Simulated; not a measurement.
EuSe (slab)

Input file:

```
crystal:
  lattice:
    - [4.3197908995, 0.0, 0.0]
    - [0.0, 4.3197908995, 0.0]
    - [0.0, 0.0, 23.1091068767]
  atoms:
    - { symbol: Eu, position: [0.0, 0.0, 0.3678203595], spin: 7.46 }
    - { symbol: Se, position: [0.5, 0.5, 0.3678203595] }
    - { symbol: Eu, position: [0.5, 0.5, 0.5], spin: 7.46 }
    - { symbol: Se, position: [0.0, 0.0, 0.5] }
    - { symbol: Eu, position: [0.0, 0.0, 0.6321796405], spin: 7.46 }
    - { symbol: Se, position: [0.5, 0.5, 0.6321796405] }
basis:
  ecutwfc: 420
kpoints:
  mp_grid: { grid: [7, 7, 1] }
hamiltonian:
  xc: pbe
scf:
  occupations: { method: gaussian, width: 0.1 }
  lower_state_search: "off"
output:
  forces: true
  eigenvalues: true
  populations: true
  write_density: true
  write_potential: true
  elf: true
  volumetric_format: npy
magnetization:
  spin_polarized: true
relax:
  adjacent_minimum: "off"
  f_tol: 0.03
  max_steps: 70
  constraints: [{ sites: [0, 1] }]
efield:
  axis: 3
  dipole_correction: true
  ramp_width: 0.04
```

Run with:

```sh
dft run input.yaml --threads 4 --pin off --max-ram 10240MiB --backend cpu --events-out ev --progress --plain --runs-dir out
```

The fields are those of the relaxed geometry.

Built by placing these elements on a known structure type; no Hubbard U on the f states and no spin–orbit coupling; spin-polarised.

Theory: DFT PBE, scalar-relativistic, plane waves, PAW.

**What will maps of the valence pseudo-density, electron localisation function and spin density show?**

Eu–Se (2.98 Å): ρ at the midpoint is about 0.22 e/Å³; the ELF is about 0.20 at the midpoint (no localised pair shows between them).
Eu–Se (3.05 Å): the density is about 0.2 e/Å³ at the midpoint; the ELF is about 0.20 at the midpoint (no localised pair shows between them).
The largest spin moments sit on Eu: +6.8 μB (×3) in one cell of 6 atoms, with smaller moments on Se (up to −0.06 μB): parallel moments (a ferromagnetic arrangement) in this solution. The cell of the calculation (6 atoms) carries 21.0 μB of net spin moment.

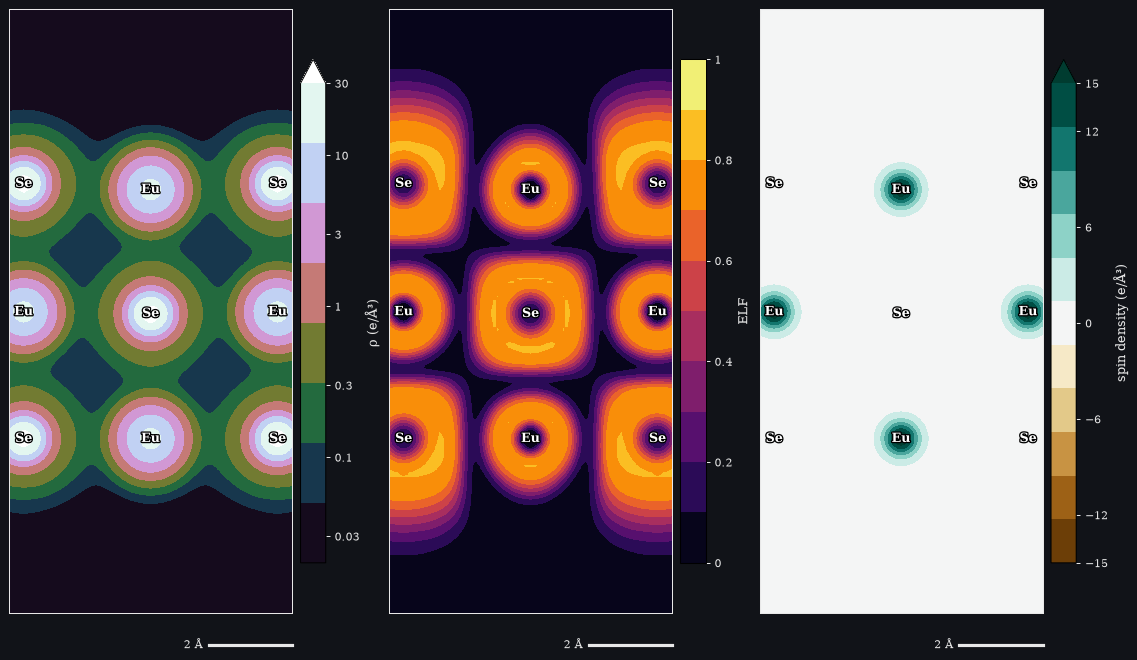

Computed valence pseudo-density, electron localisation function and spin density on the (11̄0) plane of the calculation cell, a cut from vacuum to vacuum, in this order. 

The PBE relaxation behind this (6 atoms in its input) needed 82 s (wall time) on 4 threads of AMD EPYC 7R43 (Zen 3), with a peak memory of 1.3 GiB. The host was shared, and the program was a development build.
